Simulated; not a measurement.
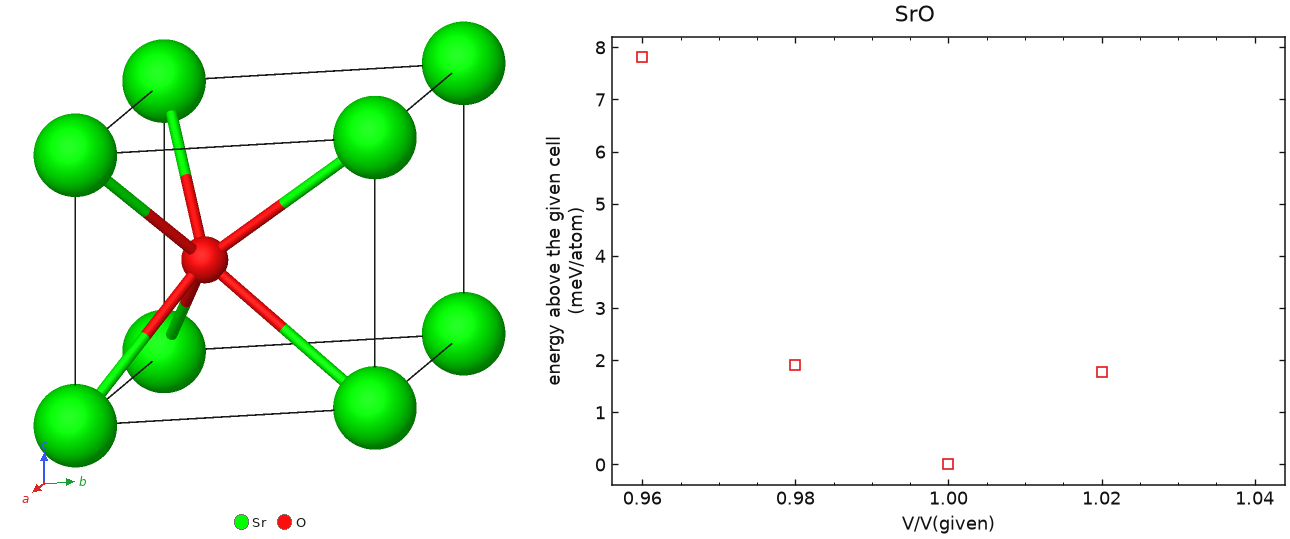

The figure shows the energy above the given cell against V/V(given) for SrO, space group P-6m2 (No. 187) (cell built by us, not taken from a database). The conventional cell is drawn beside the plot.

The given structure:
```cif
data_structure
_symmetry_space_group_name_H-M 'P 1'
_symmetry_Int_Tables_number 1
_cell_length_a 3.4780
_cell_length_b 3.4780
_cell_length_c 3.1580
_cell_angle_alpha 90.000
_cell_angle_beta 90.000
_cell_angle_gamma 120.000
_cell_volume 33.08
loop_
_atom_site_label
_atom_site_type_symbol
_atom_site_fract_x
_atom_site_fract_y
_atom_site_fract_z
_atom_site_occupancy
Sr1 Sr 0.00000 0.00000 0.00000 1
O1 O 0.66667 0.33333 0.50000 1
```

Method: plane-wave density functional theory, PAW datasets, Gaussian smearing 0.05 eV: equation of state, the given cell scaled in volume with shape and atoms relaxed at each volume; third-order Birch-Murnaghan fit. Level: PBEsol, no spin polarisation.

PAW set soft_2; wave cutoff 420 eV; k mesh 10×10×10; symmetry use detected.

V(given) is 16.54 Å³/atom.

The point at V/V(given) 1.04 is left out of the plot. What does the calculation give there?

```
V/V(given)  energy above the given cell (meV/atom)
      1.04                                    6.75
```

Wall-clock times with 2 atoms in the input, where recorded: PBEsol fixed-volume relaxation (4 runs), 7.3 to 8.2 s each; PBEsol single point, 8.9 s. They ran on 4 threads (processor not recorded). Each time covers all that its run computed. The program was a development build.
